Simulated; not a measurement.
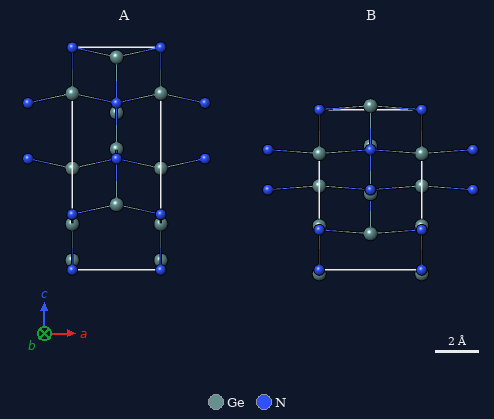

Two geometries of solid Ge₂N (built on the anatase_141 type) (coarse preliminary run), drawn at one scale. One is the start of a relaxation, the other its converged end. Style: ball-and-stick. Shown: the conventional cell (2 times the calculation's cell), along the b axis. Lengths and directions refer to the drawn axes.

All numbers below come from an electronic-structure code, DFT PBE, scalar-relativistic, plane waves, PAW. Settings: plane-wave cutoff 420 eV; k-point mesh 6 × 6 × 6; occupations gaussian; smearing width 0.1 eV; no spin polarisation; cell and atoms relaxed; force threshold 0.04 eV/Å; at most 70 steps.

Q: Which one is relaxed?

A: Structure B is the relaxed one. Case: anti-anatase type (I4_1/amd, No. 141). Over 12 accepted moves (14 points after the start) the energy falls by 3.615 eV per cell of the calculation. The largest force component goes from 1.8 to 0.0016 eV/Å. The pressure goes from 22.19 to 0.10 GPa. The SCF was repeated twice at an unchanged geometry on a basis and grid sized afresh for the cell, which shifted the energy by 84.4 meV per cell of the calculation at most. The largest moves relative to the cell, 0.51 Å, are those of Ge atoms. N stays in place. Cell: a = b 4.135 → 4.787 Å (+15.8 %), c 10.395 → 7.488 Å (−28.0 %). Volume −3.5 %. Some distances before and after: Ge–N 2.116 → 2.400 Å, Ge–N 2.148 → 2.052 Å. Bond angles that change, for instance: N–Ge–N 102.3° → 85.7°, Ge–N–Ge 102.3° → 85.7°, Ge–N–Ge 77.7° → 94.3°. The space group stays I4_1/amd (No. 141).

Timing: the PBE cell relaxation behind this (6 atoms in its input) needed 1.8 min (wall time) on one thread of Arm Neoverse V1, with a peak memory of 0.39 GiB. Command: `dft run input.yaml --threads 1 --pin off --max-ram 2560MiB --backend cpu --events-out ev --progress --plain --runs-dir out`. The host was shared, so the time is rough. The program was a development build.
